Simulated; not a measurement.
**What a change does: single-point calculation on LaAs**

System: LaAs (2 atoms in the cell).
Method of the first run: independent-particle optics of PBE bands, plane waves, PAW, no spin polarisation.

The structure was built on a prototype by a generator. The geometry comes from this level: r2SCAN. Text and figures count atoms from 1; the logs count them from 0 in places.

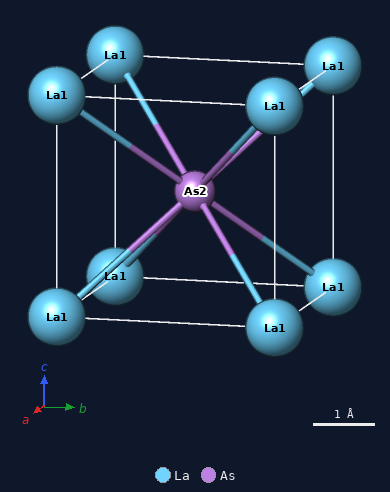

Figure 1. The structure (ball-and-stick view of the cell of the calculation, seen slightly off an axis; atoms are numbered from 1 in the order of the input). Near neighbours in the crystal (not all of them lie inside the picture): La has 8 As at 3.24 Å; As has 8 La at 3.24 Å.

## The input, the first run
```yaml
crystal:
  lattice:
    - [3.7440549192, 0.0, 0.0]
    - [0.0, 3.7440549192, 0.0]
    - [0.0, 0.0, 3.7440549192]
  atoms:
    - { symbol: La, position: [0.0, 0.0, 0.0] }
    - { symbol: As, position: [0.5, 0.5, 0.5] }
kpoints:
  mp_grid: { grid: [6, 6, 6] }
hamiltonian:
  xc: pbe
scf:
  occupations: { method: fermi_dirac, width: 0.02 }
output:
  optics:
    e_range: [0, 12]
    de: 0.05
    sigma: 0.1
    bands: { spectra_wanted_up_to: 12 }
```

Command:
```bash
dft run input.yaml --threads 4 --pin off --max-ram 3686MiB --backend cpu --events-out ev --progress --plain --runs-dir out
```

Hardware: 4 threads of Arm Neoverse N1, 98 GiB of memory available, shared host.

## Output, shortened to warnings, some set-up lines, iterations and results (the first run)
```
Basis set: ecut = 420 eV, 1021 PW (Γ)
Symmetry: 48 space group operations
k-points: 20 of 216
Initial density: superposition of atomic densities (neutral atoms: chi_scale 0, normalization atom), corrected by the library's trained network
[...]
SCF iter   1: F=—  HF=-11108.649568 eV  |F-HF|=—  |Δ(HF+E_count)|=         —  Δρ=6.91e-3  dr2=4.84e-2  ethr=1.77e-3  ⟨swp⟩=4.5  Hψ=1411  notcnv=0
SCF iter   2: F=—  HF=-11108.641464 eV  |F-HF|=—  |Δ(HF+E_count)|=   8.10e-3  Δρ=3.05e-3  dr2=4.91e-3  ethr=1.86e-4  ⟨swp⟩=2.0  Hψ=631  notcnv=0
SCF iter   3: F=—  HF=-11108.641154 eV  |F-HF|=—  |Δ(HF+E_count)|=   3.10e-4  Δρ=1.37e-3  dr2=1.12e-3  ethr=1.89e-5  ⟨swp⟩=3.4  Hψ=688  notcnv=0
SCF iter   4: F=—  HF=-11108.641314 eV  |F-HF|=—  |Δ(HF+E_count)|=   1.60e-4  Δρ=5.10e-4  dr2=1.26e-4  ethr=4.30e-6  ⟨swp⟩=2.5  Hψ=580  notcnv=0
SCF iter   5: F=—  HF=-11108.641391 eV  |F-HF|=—  |Δ(HF+E_count)|=   7.78e-5  Δρ=1.46e-4  dr2=8.83e-6  ethr=4.85e-7  ⟨swp⟩=3.0  Hψ=640  notcnv=0
SCF iter   6: F=—  HF=-11108.641398 eV  |F-HF|=—  |Δ(HF+E_count)|=   6.20e-6  Δρ=2.98e-5  dr2=3.42e-7  ethr=3.40e-8  ⟨swp⟩=2.0  Hψ=592  notcnv=0
SCF iter   7: F=—  HF=-11108.641398 eV  |F-HF|=—  |Δ(HF+E_count)|=   5.29e-7  Δρ=3.60e-6  dr2=3.78e-9  ethr=1.32e-9  ⟨swp⟩=3.0  Hψ=599  notcnv=0
SCF iter   8: F=—  HF=-11108.641398 eV  |F-HF|=—  |Δ(HF+E_count)|=   5.32e-9  Δρ=7.37e-7  dr2=2.79e-10  ethr=1.45e-11  ⟨swp⟩=2.0  Hψ=497  notcnv=0
SCF iter   9: F=-11108.641398 eV  HF=-11108.641398 eV  |F-HF|=1.82e-12  |Δ(HF+E_count)|=  2.73e-11  Δρ=1.34e-7  dr2=9.60e-12  ethr=1.00e-12  ⟨swp⟩=1.9  Hψ=1011  notcnv=0
SCF 1 converged in 9 iterations: F = -11108.641398 eV  dr2 = 9.60e-12
NSCF: frozen V_eff on 20 k-points
Optics k sum: 0 of 20 k-points
Optics k sum: 1 of 20 k-points
Optics k sum: 2 of 20 k-points
Optics k sum: 3 of 20 k-points
Optics k sum: 4 of 20 k-points
Optics k sum: 5 of 20 k-points
Optics k sum: 6 of 20 k-points
Optics k sum: 7 of 20 k-points
Optics k sum: 8 of 20 k-points
Optics k sum: 9 of 20 k-points
Optics k sum: 10 of 20 k-points
Optics k sum: 11 of 20 k-points
Optics k sum: 12 of 20 k-points
Optics k sum: 13 of 20 k-points
Optics k sum: 14 of 20 k-points
Optics k sum: 15 of 20 k-points
Optics k sum: 16 of 20 k-points
Optics k sum: 17 of 20 k-points
Optics k sum: 18 of 20 k-points
Optics k sum: 19 of 20 k-points
Optics k sum: 20 of 20 k-points
Optics k sum: 0 of 20 k-points
Optics k sum: 1 of 20 k-points
Optics k sum: 2 of 20 k-points
Optics k sum: 3 of 20 k-points
Optics k sum: 4 of 20 k-points
Optics k sum: 5 of 20 k-points
Optics k sum: 6 of 20 k-points
Optics k sum: 7 of 20 k-points
Optics k sum: 8 of 20 k-points
Optics k sum: 9 of 20 k-points
Optics k sum: 10 of 20 k-points
Optics k sum: 11 of 20 k-points
Optics k sum: 12 of 20 k-points
Optics k sum: 13 of 20 k-points
Optics k sum: 14 of 20 k-points
Optics k sum: 15 of 20 k-points
Optics k sum: 16 of 20 k-points
Optics k sum: 17 of 20 k-points
Optics k sum: 18 of 20 k-points
Optics k sum: 19 of 20 k-points
Optics k sum: 20 of 20 k-points
Optics k sum: 0 of 20 k-points
Optics k sum: 1 of 20 k-points
Optics k sum: 2 of 20 k-points
Optics k sum: 3 of 20 k-points
Optics k sum: 4 of 20 k-points
Optics k sum: 5 of 20 k-points
Optics k sum: 6 of 20 k-points
Optics k sum: 7 of 20 k-points
Optics k sum: 8 of 20 k-points
Optics k sum: 9 of 20 k-points
Optics k sum: 10 of 20 k-points
Optics k sum: 11 of 20 k-points
Optics k sum: 12 of 20 k-points
Optics k sum: 13 of 20 k-points
Optics k sum: 14 of 20 k-points
Optics k sum: 15 of 20 k-points
Optics k sum: 16 of 20 k-points
Optics k sum: 17 of 20 k-points
Optics k sum: 18 of 20 k-points
Optics k sum: 19 of 20 k-points
Optics k sum: 20 of 20 k-points
Optics k sum: 0 of 20 k-points
Optics k sum: 1 of 20 k-points
Optics k sum: 2 of 20 k-points
Optics k sum: 3 of 20 k-points
Optics k sum: 4 of 20 k-points
Optics k sum: 5 of 20 k-points
Optics k sum: 6 of 20 k-points
Optics k sum: 7 of 20 k-points
Optics k sum: 8 of 20 k-points
Optics k sum: 9 of 20 k-points
Optics k sum: 10 of 20 k-points
Optics k sum: 11 of 20 k-points
Optics k sum: 12 of 20 k-points
Optics k sum: 13 of 20 k-points
Optics k sum: 14 of 20 k-points
Optics k sum: 15 of 20 k-points
Optics k sum: 16 of 20 k-points
Optics k sum: 17 of 20 k-points
Optics k sum: 18 of 20 k-points
Optics k sum: 19 of 20 k-points
Optics k sum: 20 of 20 k-points
[...]
```

The second run used a changed input.

## The two runs side by side

| quantity | the first run | the second run |
| --- | --- | --- |
| outcome | converged | converged |
| free energy per atom (eV) | −5554.3207 | −5566.0560 |
| energy per atom, smearing taken to zero (eV) | −5554.3200 | −5566.0557 |
| gap on the mesh (eV) | 0.00 | 0.00 |
| SCF iterations | 9 | 10 |
| irreducible k-points | 20 | 20 |
| plane waves at Γ | 1021 | 1357 |
| wall time (shared host) | 14 s | 22 s |

What was changed in the input?

The change (lines with − go, lines with + come):
```diff
-  xc: pbe
+  xc: r2scan
```

The total energies belong to different methods, so their difference says nothing on which is more stable or more accurate. The functional changes from PBE to r2SCAN. The SCF takes 10 iterations against 9. The default cutoff goes from 420 to 500 eV with the change. The plane waves at Γ go from 1021 to 1357. On the same kind of shared host the second run took about 1.6 times as long.

## Output, shortened to warnings, some set-up lines, iterations and results (the second run)
```
Basis set: ecut = 500 eV, 1357 PW (Γ), exchange–correlation on 120×120×120 points (64 copies of the dense FFT grid, shifted against one another)
Symmetry: 48 space group operations
k-points: 20 of 216
Initial density: superposition of atomic densities (neutral atoms: chi_scale 0, normalization atom), corrected by the library's trained network
[...]
SCF iter   1: F=—  HF=-11132.104881 eV  |F-HF|=—  |Δ(HF+E_count)|=         —  Δρ=1.50e-2  dr2=3.23e-1  dr2_τ=7.64e-3  ethr=1.77e-3  ⟨swp⟩=4.8  Hψ=1412  notcnv=0
SCF iter   2: F=—  HF=-11132.112314 eV  |F-HF|=—  |Δ(HF+E_count)|=   7.43e-3  Δρ=6.10e-3  dr2=3.76e-2  dr2_τ=1.56e-3  ethr=1.24e-3  ⟨swp⟩=3.0  Hψ=718  notcnv=0
SCF iter   3: F=—  HF=-11132.110543 eV  |F-HF|=—  |Δ(HF+E_count)|=   1.77e-3  Δρ=2.68e-3  dr2=3.94e-3  dr2_τ=1.05e-4  ethr=1.44e-4  ⟨swp⟩=3.7  Hψ=687  notcnv=0
SCF iter   4: F=—  HF=-11132.111806 eV  |F-HF|=—  |Δ(HF+E_count)|=   1.26e-3  Δρ=9.60e-4  dr2=4.22e-4  dr2_τ=1.76e-5  ethr=1.52e-5  ⟨swp⟩=3.5  Hψ=667  notcnv=0
SCF iter   5: F=—  HF=-11132.112064 eV  |F-HF|=—  |Δ(HF+E_count)|=   2.58e-4  Δρ=2.46e-4  dr2=2.81e-5  dr2_τ=7.68e-7  ethr=1.62e-6  ⟨swp⟩=2.1  Hψ=669  notcnv=0
SCF iter   6: F=—  HF=-11132.112088 eV  |F-HF|=—  |Δ(HF+E_count)|=   2.44e-5  Δρ=5.37e-5  dr2=3.09e-6  dr2_τ=2.69e-8  ethr=1.08e-7  ⟨swp⟩=2.0  Hψ=560  notcnv=0
SCF iter   7: F=—  HF=-11132.112088 eV  |F-HF|=—  |Δ(HF+E_count)|=   1.49e-7  Δρ=1.05e-5  dr2=1.22e-7  dr2_τ=1.72e-9  ethr=1.19e-8  ⟨swp⟩=2.8  Hψ=495  notcnv=0
SCF iter   8: F=—  HF=-11132.112089 eV  |F-HF|=—  |Δ(HF+E_count)|=   7.04e-7  Δρ=1.53e-6  dr2=1.76e-9  dr2_τ=3.92e-11  ethr=4.69e-10  ⟨swp⟩=2.6  Hψ=519  notcnv=0
SCF iter   9: F=—  HF=-11132.112089 eV  |F-HF|=—  |Δ(HF+E_count)|=   1.82e-9  Δρ=3.00e-7  dr2=5.81e-11  dr2_τ=7.25e-13  ethr=6.75e-12  ⟨swp⟩=2.1  Hψ=597  notcnv=0
SCF iter  10: F=-11132.112089 eV  HF=-11132.112089 eV  |F-HF|=0.00e0  |Δ(HF+E_count)|=  7.28e-11  Δρ=3.82e-8  dr2=6.36e-13  dr2_τ=3.30e-14  ethr=1.00e-12  ⟨swp⟩=3.0  Hψ=901  …
SCF 1 converged in 10 iterations: F = -11132.112089 eV  dr2 = 6.36e-13
NSCF: frozen V_eff on 20 k-points
Optics k sum: 0 of 20 k-points
Optics k sum: 1 of 20 k-points
Optics k sum: 2 of 20 k-points
Optics k sum: 3 of 20 k-points
Optics k sum: 4 of 20 k-points
Optics k sum: 5 of 20 k-points
Optics k sum: 6 of 20 k-points
Optics k sum: 7 of 20 k-points
Optics k sum: 8 of 20 k-points
Optics k sum: 9 of 20 k-points
Optics k sum: 10 of 20 k-points
Optics k sum: 11 of 20 k-points
Optics k sum: 12 of 20 k-points
Optics k sum: 13 of 20 k-points
Optics k sum: 14 of 20 k-points
Optics k sum: 15 of 20 k-points
Optics k sum: 16 of 20 k-points
Optics k sum: 17 of 20 k-points
Optics k sum: 18 of 20 k-points
Optics k sum: 19 of 20 k-points
Optics k sum: 20 of 20 k-points
Optics k sum: 0 of 20 k-points
Optics k sum: 1 of 20 k-points
Optics k sum: 2 of 20 k-points
Optics k sum: 3 of 20 k-points
Optics k sum: 4 of 20 k-points
Optics k sum: 5 of 20 k-points
Optics k sum: 6 of 20 k-points
Optics k sum: 7 of 20 k-points
Optics k sum: 8 of 20 k-points
Optics k sum: 9 of 20 k-points
Optics k sum: 10 of 20 k-points
Optics k sum: 11 of 20 k-points
Optics k sum: 12 of 20 k-points
Optics k sum: 13 of 20 k-points
Optics k sum: 14 of 20 k-points
Optics k sum: 15 of 20 k-points
Optics k sum: 16 of 20 k-points
Optics k sum: 17 of 20 k-points
Optics k sum: 18 of 20 k-points
Optics k sum: 19 of 20 k-points
Optics k sum: 20 of 20 k-points
Optics k sum: 0 of 20 k-points
Optics k sum: 1 of 20 k-points
Optics k sum: 2 of 20 k-points
Optics k sum: 3 of 20 k-points
Optics k sum: 4 of 20 k-points
Optics k sum: 5 of 20 k-points
Optics k sum: 6 of 20 k-points
Optics k sum: 7 of 20 k-points
Optics k sum: 8 of 20 k-points
Optics k sum: 9 of 20 k-points
Optics k sum: 10 of 20 k-points
Optics k sum: 11 of 20 k-points
Optics k sum: 12 of 20 k-points
Optics k sum: 13 of 20 k-points
Optics k sum: 14 of 20 k-points
Optics k sum: 15 of 20 k-points
Optics k sum: 16 of 20 k-points
Optics k sum: 17 of 20 k-points
Optics k sum: 18 of 20 k-points
Optics k sum: 19 of 20 k-points
Optics k sum: 20 of 20 k-points
Optics k sum: 0 of 20 k-points
Optics k sum: 1 of 20 k-points
Optics k sum: 2 of 20 k-points
Optics k sum: 3 of 20 k-points
Optics k sum: 4 of 20 k-points
Optics k sum: 5 of 20 k-points
Optics k sum: 6 of 20 k-points
Optics k sum: 7 of 20 k-points
Optics k sum: 8 of 20 k-points
Optics k sum: 9 of 20 k-points
Optics k sum: 10 of 20 k-points
Optics k sum: 11 of 20 k-points
Optics k sum: 12 of 20 k-points
Optics k sum: 13 of 20 k-points
Optics k sum: 14 of 20 k-points
Optics k sum: 15 of 20 k-points
Optics k sum: 16 of 20 k-points
Optics k sum: 17 of 20 k-points
Optics k sum: 18 of 20 k-points
Optics k sum: 19 of 20 k-points
Optics k sum: 20 of 20 k-points
Optics k sum: 0 of 20 k-points
Optics k sum: 1 of 20 k-points
Optics k sum: 2 of 20 k-points
[...]
```

For both runs: Warnings: the optical spectrum is taken on partly filled bands.
